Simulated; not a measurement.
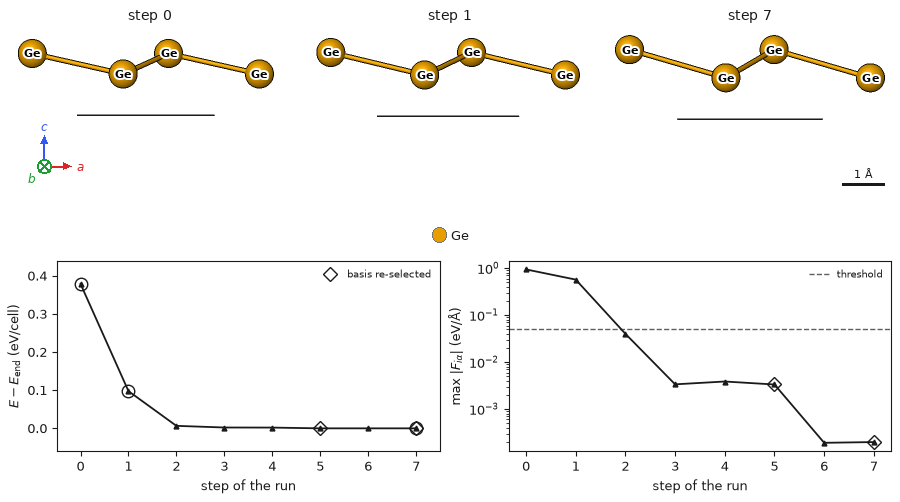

Frames of a relaxation of a slab of composition Ge (coarse preliminary run), marked on the history of the run. Style: ball-and-stick. Shown: the cell of the calculation, outlined in the plane, without the vacuum, along the b axis.

Method: DFT PBE, scalar-relativistic, plane waves, PAW. Set-up: plane-wave cutoff 420 eV; k-point mesh 6 × 6 × 1; occupations gaussian; smearing width 0.1 eV; no spin polarisation; cell and atoms relaxed; force threshold 0.05 eV/Å; at most 80 steps.

### Describe the path.

After 5 accepted moves (7 points after the start) the energy has fallen by 0.379 eV per cell of the calculation. The largest force component goes from 0.94 to 0.0002 eV/Å. The SCF was repeated twice at an unchanged geometry on a basis and grid sized afresh for the cell, which shifted the energy by 2.0 meV per cell of the calculation at most. The largest moves relative to the cell and the layer's centre, 0.092 Å, are those of Ge atoms. In the plane the drawn cell goes a 3.812 → 4.043 Å (+6.1 %), b 3.812 → 4.043 Å (+6.1 %). Among the contacts that change: Ge–Ge 2.256 → 2.432 Å. Bond angles that change, for instance: Ge–Ge–Ge 115.3° → 112.5°. The program noted that it reset the height of the cell. Cost: 8.9 s on 4 threads of Intel(R) Xeon(R) Platinum 8375C CPU @ 2.90GHz (Ice Lake), on a shared host, peak memory 0.65 GiB. From step 0 to 1: Ge atoms move most (0.02 Å), energy −0.281 eV per cell of the calculation. From step 1 to 7: Ge atoms move most (0.07 Å), energy −97.6 meV per cell of the calculation.
